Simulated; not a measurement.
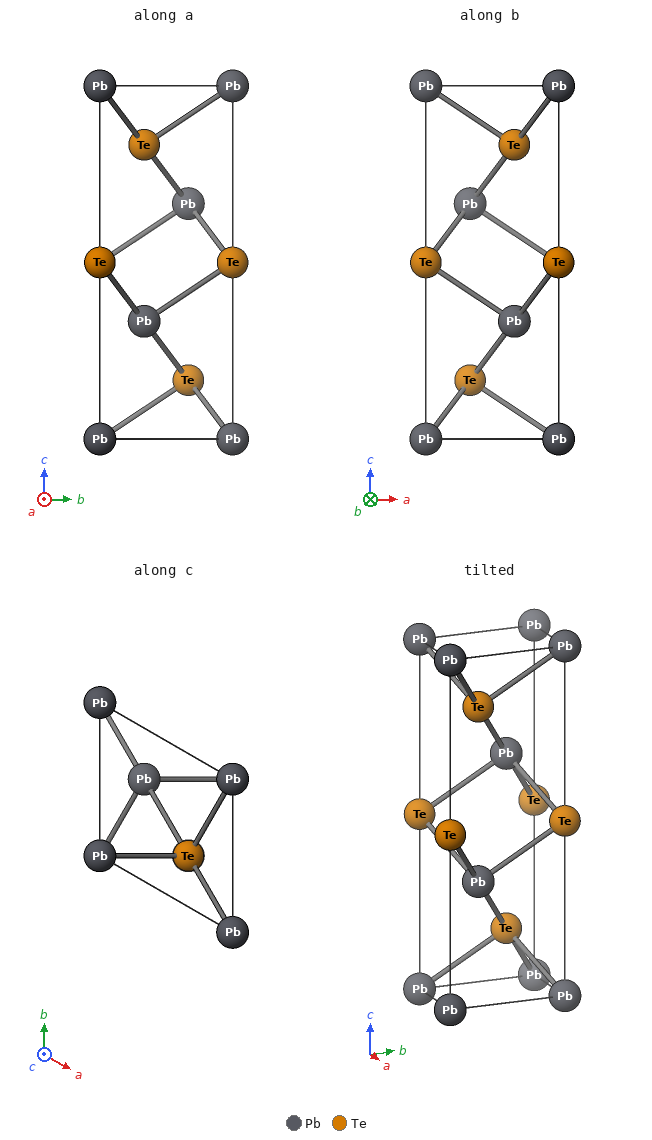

Drawn in the ball-and-stick manner and seen along the a axis, along the b axis, along the c axis and slightly off an axis. One conventional unit cell is outlined, and atoms on its boundary appear in each equivalent place.

Lattice parameters: a = 4.7601 Å, b = 4.7601 Å, c = 10.9695 Å, α = 90.000°, β = 90.000°, γ = 120.000°.

Q: Reconstruct the structure as a CIF with its space group and independent sites.

A:
```cif
data_structure
_symmetry_space_group_name_H-M 'R -3 m :H'
_symmetry_Int_Tables_number 166
_cell_length_a 4.7601
_cell_length_b 4.7601
_cell_length_c 10.9695
_cell_angle_alpha 90.000
_cell_angle_beta 90.000
_cell_angle_gamma 120.000
_cell_volume 215.25
loop_
_atom_site_label
_atom_site_type_symbol
_atom_site_symmetry_multiplicity
_atom_site_Wyckoff_symbol
_atom_site_fract_x
_atom_site_fract_y
_atom_site_fract_z
_atom_site_occupancy
Pb1 Pb 3 a 0.0000 0.0000 0.0000 1
Te1 Te 3 b 0.3333 0.6667 0.1667 1
```

The initial geometry was a structure type filled with these elements by a generator (whether the compound takes this form wasn't checked). The cell was then strained or its atoms displaced on purpose. A calculation with the program used it as input.

The run behind this (2 atoms in its input) took 9.7 s on one NVIDIA H100 GPU, with 2 threads of AMD EPYC 7R13 (Zen 3). The host was shared with other jobs. The program was a development build.
